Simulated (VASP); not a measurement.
System: wurtzite ZnS, space group P6_3mc, 4 atoms in the cell.

Space group P6_3mc (No. 186). a = 3.785 Å, b = 3.785 Å, c = 6.213 Å, α = 90.00°, β = 90.00°, γ = 120.00°
```tsv
atom	site	symmetry	x	y	z
Zn	2b	3m.	0.3333	0.6667	0.0004
S	2b	3m.	0.3333	0.6667	0.3746
```

Computed with VASP 6.6.1: TB-mBJ, VASP PAW PBE potentials, release 64 (Zn, S), no spin polarisation, no spin-orbit coupling, 9×9×5 k mesh, 520 eV cutoff.

Predict the main features of the density of states.

There is a gap; over the k points computed it is 3.86 eV (direct to within 0.02 eV). Within the window shown, the tallest peak of the filled states lies 5.7 eV under the valence-band top, at about 20 states per eV and cell.

The PAW data sets were made with another functional. This is a model potential built to give gaps, with no total energy. The usual form of ZnS is zincblende, though both occur.

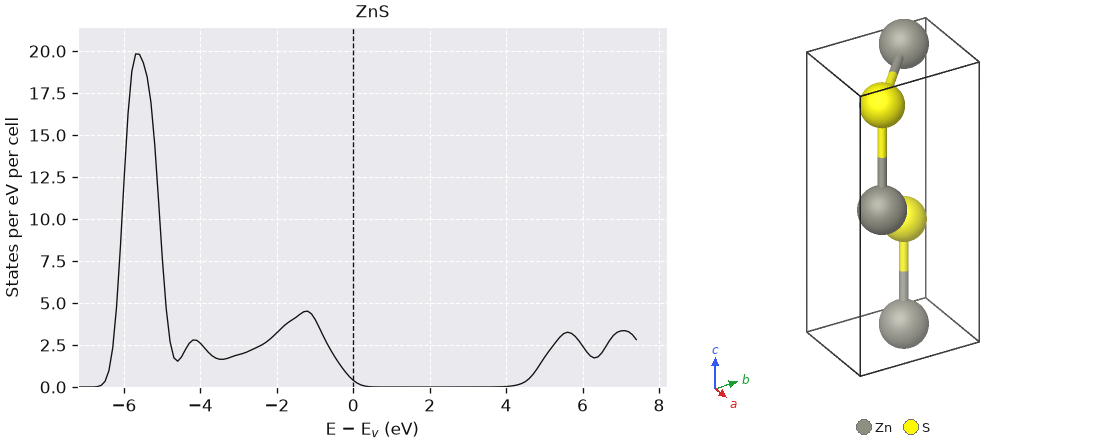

Density of states, beside the structure. Energies are counted from the top of the valence band. The DOS curve is built from the levels of the k mesh with Gaussians 0.55 eV wide, which also blur the band edges; ripples of that width can come from the mesh.

Time and hardware: the TB-mBJ band structure behind this (4 atoms in its input) took 8.8 min (wall time) on one MPI rank of Intel Xeon Platinum 8175M (Skylake/Cascade Lake). The command was `mpirun -np 1 vasp_std > vasp.out`. The host was shared, so the time is rough.
